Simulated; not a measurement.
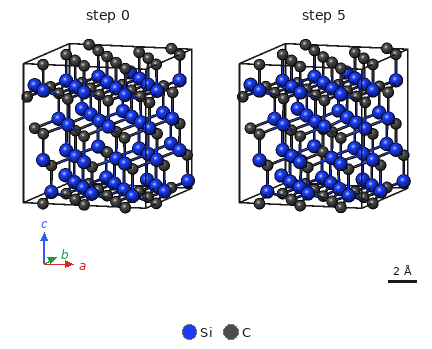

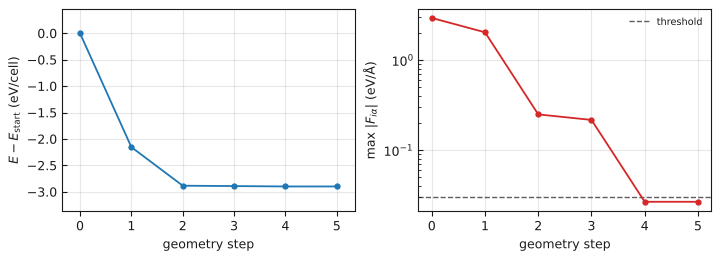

First and last geometry of a relaxation of a defect cell of composition Si₄₇C₄₉ (cell charge +2), with the history of the run. The picture is a ball-and-stick view of the cell of the calculation (origin shifted), seen slightly off an axis.

All numbers below come from DFT, PBEsol, PAW, plane waves. (plane-wave cutoff 420 eV; k-point mesh 1 × 1 × 1; mesh shifted by (0.25, 0.25, 0.25); no spin polarisation; atoms relaxed in a fixed cell; force threshold 0.03 eV/Å; at most 80 steps)

### What do the curves and the structures tell?

It converged. A C atom moves most: 0.26 Å roughly along [−1 0 −3]. By element the largest moves are C 0.26 Å, Si 0.09 Å. The lattice vectors keep their values. Near-neighbour distances that change, for instance: C–C 1.910 → 1.642 Å, C–C 1.881 → 1.647 Å, C–C 1.886 → 1.675 Å, C–C 1.852 → 1.660 Å. Bond angles that change, for instance: Si–C–Si 113.0° → 103.8°, C–Si–C 108.0° → 115.3°, Si–C–Si 111.2° → 103.9°. After 5 geometry steps the energy has fallen by 2.898 eV per cell of the calculation. The largest force component goes from 2.9 to 0.027 eV/Å.

```json
{"step": "0", "E − E(0), meV/atom": "0.00", "largest force component, eV/Å": "2.9302"}
{"step": "1", "E − E(0), meV/atom": "-22.44", "largest force component, eV/Å": "2.0306"}
{"step": "2", "E − E(0), meV/atom": "-30.04", "largest force component, eV/Å": "0.2495"}
{"step": "3", "E − E(0), meV/atom": "-30.11", "largest force component, eV/Å": "0.2168"}
{"step": "4", "E − E(0), meV/atom": "-30.19", "largest force component, eV/Å": "0.0268"}
{"step": "5", "E − E(0), meV/atom": "-30.19", "largest force component, eV/Å": "0.0268"}
```

Limits of the set-up: the cell is charged, on a uniform background, and energies carry no finite-size correction.

The PBEsol relaxation behind this (96 atoms in its input) took 3.9 s of wall time on one NVIDIA GB200 GPU, with 8 threads of Arm Neoverse V2. Launch command: `dft run in.yaml --threads 8 --pin off --max-ram 118750MiB --runs-dir r --events-out ev --progress --plain --backend cuda --devices 0, --max-vram 170GiB`. The host was shared with other jobs. The program was a development build.
